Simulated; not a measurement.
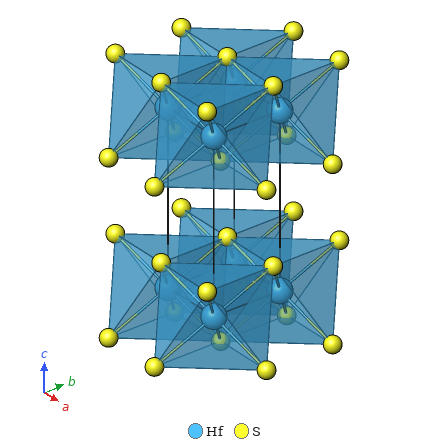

System: HfS₂, space group P-3m1 (No. 164) (cell built by us, not taken from a database). The picture shows the cell.

Input of the run:
```
crystal:
  lattice:
    - [3.6302959585, 0.0, 0.0]
    - [-1.8151479792, 3.1439285233, 0.0]
    - [0.0, 0.0, 6.0547088951]
  atoms:
    - { symbol: Hf, position: [0.0, 0.0, 0.0] }
    - { symbol: S, position: [0.3333333333, 0.6666666667, 0.2381065923] }
    - { symbol: S, position: [0.6666666667, 0.3333333333, 0.7618934077] }
kpoints:
  mp_grid: { grid: [6, 6, 4] }
hamiltonian:
  xc: r2scan
scf:
  occupations: { method: fixed }
dielectric: {}
```

Run as:
```bash
dft run input.yaml --threads 2 --pin off --max-ram 20275MiB --backend cpu --events-out ev --progress --plain --runs-dir out
```

How it was computed, with an electronic-structure code: Born effective charges by linear response at the zone centre, in units of the proton charge, Cartesian axes of the given cell; DFT, r2SCAN, plane waves, PAW. Level: r2SCAN, no spin polarisation.

```
            setting   value
periodic directions       3
         potentials     PAW
        wave cutoff  500 eV
             k mesh   6×6×4
```

Describe the result: the mean Born effective charge of each atom. The cases: Hf; S 1; S 2.

The largest in size is that of Hf, 4.93 e, and the charges add up to 0.00 e. Hf is the most anisotropic: its diagonal components run from 1.82 to 6.49 e. The Born charge xx, in e, is 6.492 for Hf, −3.246 for S 1 and −3.246 for S 2. The Born charge zz, in e, is 1.816 for Hf, −0.908 for S 1 and −0.908 for S 2.

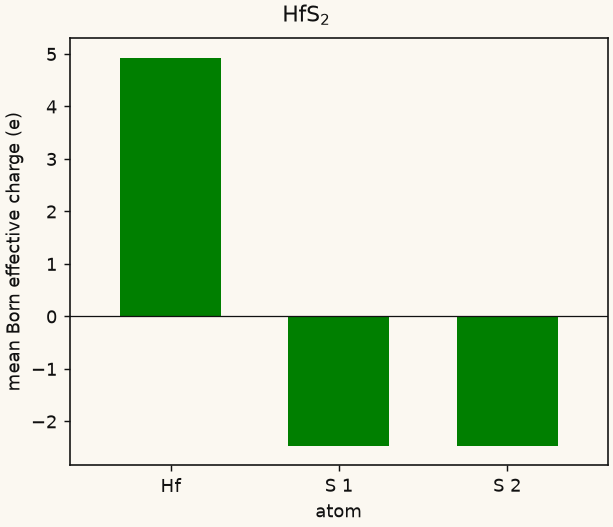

The run behind this (3 atoms in its input) took 2.2 min of wall time on 2 threads of AMD EPYC 7R13 (Zen 3), with a peak memory of 1.7 GiB. The host was shared with other jobs. The program was a development build.
